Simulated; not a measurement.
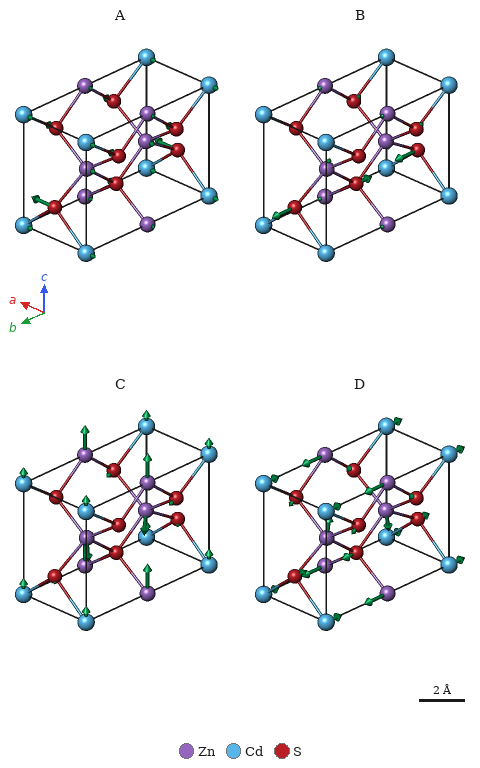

Four optical modes of solid Zn₃CdS₄ (a generated structure) at the zone centre, in no order. The green arrows give the relative displacements of the atoms. The picture is a ball-and-stick view of the cell of the calculation, seen from a free direction.

The calculation used DFT PBE, scalar-relativistic, plane waves, PAW. (plane-wave cutoff 420 eV; k-point mesh 8 × 4 × 6; occupations fixed; no spin polarisation)

Frequencies are those without the non-analytic (LO–TO) term.

Q: Rank the modes by frequency, softest first.

A: D (150 cm⁻¹), C (191 cm⁻¹), A (241 cm⁻¹), B (305 cm⁻¹). D, B₂: The kinetic energy is shared as Zn 70 %, Cd 20 %, S 10 %. C, A₁: The S (1d) atoms hardly move; the kinetic energy is shared as Zn 86 %, Cd 12 %, S 2 %. A, B₁: The S (1c) and S (2g) and S (1d) sublattices move against the Cd and Zn (2h) and Zn (1b) sublattices, along a; it stretches the Cd–S bonds (2.53 Å); the kinetic energy is shared as S 76 %, Zn 13 %, Cd 11 %. B, B₂: The Cd atoms hardly move; it stretches short S–Zn bonds (2.36 Å); the kinetic energy is shared as S 89 %, Zn 11 %.

Time and hardware: the PBE phonon run behind this took 7.8 min of wall time on 4 threads of Intel Xeon 6975P-C (Granite Rapids), with a peak memory of 3.8 GiB. Command: `dft run input.yaml --threads 4 --pin off --max-ram 8192MiB --backend cpu --events-out ev --progress --plain --runs-dir out`. The host was shared, and the program was a development build.
